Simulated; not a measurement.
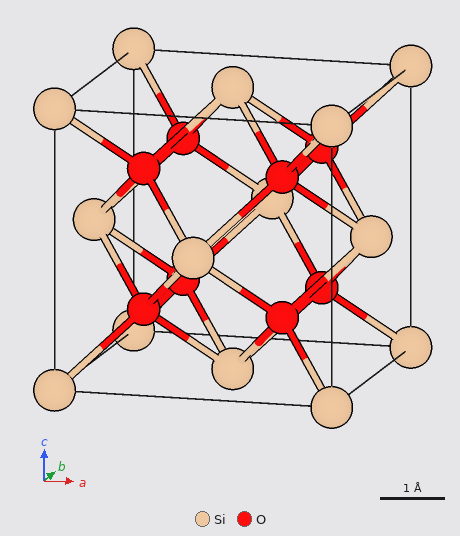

This is a crystal of SiO2 (built on the fluorite type) at its r2SCAN-relaxed geometry. A ball-and-stick model of the conventional cell (4 times the calculation's cell), seen slightly off an axis. Lengths and directions refer to the drawn axes.

Level of theory: DFT, PBE, plane waves, PAW. Settings: plane-wave cutoff 420 eV; k-point mesh 10 × 10 × 10; occupations fermi dirac; smearing width 0.02 eV; no spin polarisation.

Now this is done to it. The cell is strained by −3.6 % along [1 1 1] and +1.0 % across it (volume −1.7 %). The atoms and the free axis were relaxed with r2SCAN under that strain, and this is a single point on that geometry.

What is the effect?

Energy change: +4.2 meV per atom. The pressure goes from 10.0 to 15.8 GPa. The principal stresses (compression positive) are 10.9 GPa along [1 1 1] and 18.3 GPa across it. The largest forces, 0.046 eV/Å, act on 2 O atoms of the calculation's cell. Among the bonded contacts that change: O–Si 1.961 → 1.885 to 1.972 Å. The space group (tolerance 0.01 Å) goes from Fm-3m (No. 225) to R-3m (No. 166).

The changed structure in the same view:

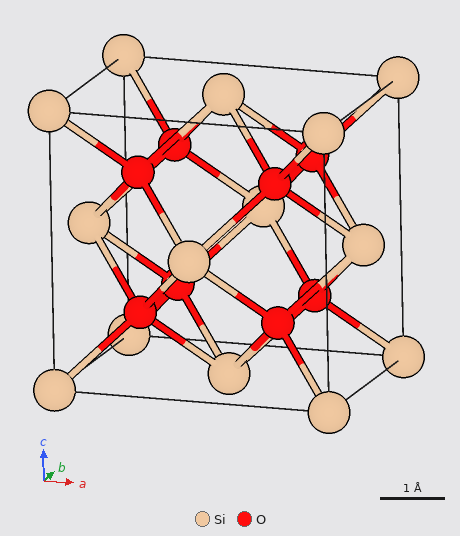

Of two timed runs behind this (PBE single point; inputs of 3 atoms), the shorter took 0.74 s of wall time and the longer 1.5 s, on 2 threads of Arm Neoverse V1. Launch command: `dft run input.yaml --threads 2 --pin off --max-ram 2211MiB --backend cpu --events-out ev --progress --plain --runs-dir out`. The hosts were shared with other jobs. The program was a development build.
